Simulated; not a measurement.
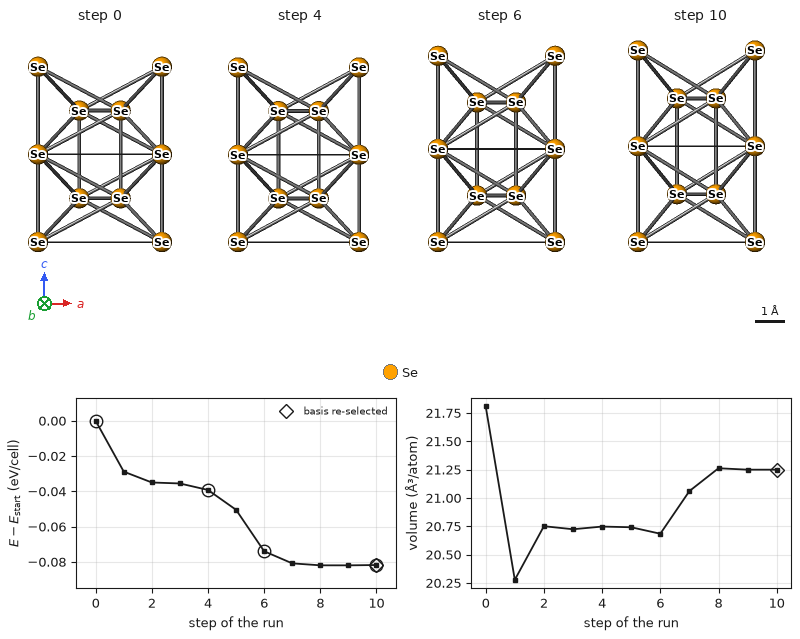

Frames of a relaxation of a crystal of Se (a generated structure, set up in P6/mmm), marked on the history of the run. Style: ball-and-stick. Shown: the cell of the calculation, repeated 1 × 1 × 2 with one cell outlined, along the b axis.

Phase: omega (AlB2-type).

Theory: DFT, PBE, plane waves (420 eV) with PAW, scalar-relativistic.

Input file:
```yaml
crystal:
  lattice:
    - [4.9764452362, 0.0, 0.0]
    - [-2.4882226181, 4.3097279951, 0.0]
    - [0.0, 0.0, 3.0505609298]
  atoms:
    - { symbol: Se, position: [0.0, 0.0, 0.0] }
    - { symbol: Se, position: [0.3333333333, 0.6666666667, 0.5] }
    - { symbol: Se, position: [0.6666666667, 0.3333333333, 0.5] }
hamiltonian:
  xc: pbe
  pseudopotentials:
    kind: paw
    paw:
      Se: "pseudopotentials/Se.paw"
basis:
  ecutwfc: 420
  fft_grid_basis: typed
kpoints:
  mp_grid: { grid: [7, 7, 10], shift: [0, 0, 0] }
magnetization:
  spin_polarized: false
scf:
  occupations: { method: fermi_dirac, width: 0.1 }
relax:
  max_steps: 60
  f_tol: 0.01
  cell: {}
```

Launched with:
```bash
dft run input.yaml --threads 1 --pin off --max-ram 3584MiB --backend cpu --events-out ev --progress --plain --runs-dir out
```

Question: What happens along the run?

Answer: The energy falls by 81.7 meV per cell of the calculation in 9 accepted moves (10 points after the start). All forces vanish by symmetry, so only the cell relaxes. Pressure: −3.19 GPa at the start and 0.00 GPa at the end. At 1 point the geometry stayed and the basis and grid were re-selected for the new cell (energy shift of 0.2 meV per cell of the calculation at most each time). No atom moves by more than 0.005 Å relative to the cell. Cell: a = b 4.976 → 4.699 Å (−5.6 %), c 3.051 → 3.334 Å (+9.3 %). Volume −2.6 %. Near-neighbour distances that change, for instance: Se1–Se1 3.051 → 3.334 Å, Se2–Se3 2.873 → 2.713 Å, Se1–Se2 3.253 → 3.184 Å. The space group stays P6/mmm (No. 191). The run took 77 s on 1 thread of Intel(R) Xeon(R) Platinum 8259CL CPU @ 2.50GHz (Skylake/Cascade Lake) (shared host), peak memory 0.57 GiB. Energy changes below include the shifts from bases selected anew. From step 0 to 4: volume −4.9 %, energy −39.2 meV per cell of the calculation. From step 4 to 6: volume −0.3 %, energy −34.7 meV per cell of the calculation. From step 6 to 10: volume +2.7 %, energy −7.8 meV per cell of the calculation.
